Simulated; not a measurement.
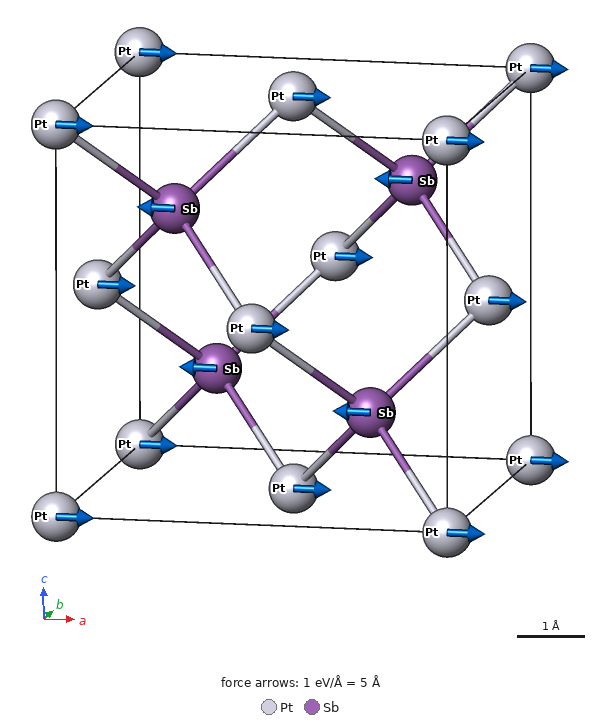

A changed version of crystalline SbPt (built on the zincblende type), with the computed forces as blue arrows. Besides, the cell is strained by +0.5 % along [0 1 −1], −0.5 % along [0 1 1], none along the third axis (volume 0.0 %). The picture is a ball-and-stick view of the conventional cell (4 times the calculation's cell), seen slightly off an axis. Lengths and directions refer to the drawn axes.

Level of theory: DFT PBE, scalar-relativistic, plane waves, PAW. Set-up: plane-wave cutoff 420 eV; k-point mesh 12 × 12 × 12; occupations gaussian; smearing width 0.05 eV; no spin polarisation.

### Where do the forces point?

The atoms keep their fractional coordinates. No relaxation follows. Among the bonded contacts that change: Pt–Sb 2.603 → 2.594 to 2.611 Å. The space group (tolerance 0.01 Å) goes from F-43m (No. 216) to Imm2 (No. 44). The energy changes by less than 1 meV per atom. Pressure: 0.1 GPa before, 0.1 GPa after. The principal stresses (compression positive) are 0.6 GPa along [0 1 1], 0.1 GPa along a, −0.3 GPa along [0 1 −1]. The largest forces, 0.12 eV/Å, act on Pt and Sb; on the Sb atom it points along −a.

Time and hardware: of two timed runs behind this (PBE single point; inputs of 2 atoms), the shorter needed 3.9 s of wall time and the longer 15 s, on 2 threads of Arm Neoverse V1. Launch command: `dft run input.yaml --threads 2 --pin off --max-ram 2662MiB --backend cpu --events-out ev --progress --plain --runs-dir out`. The hosts were shared with other jobs. The program was a development build.
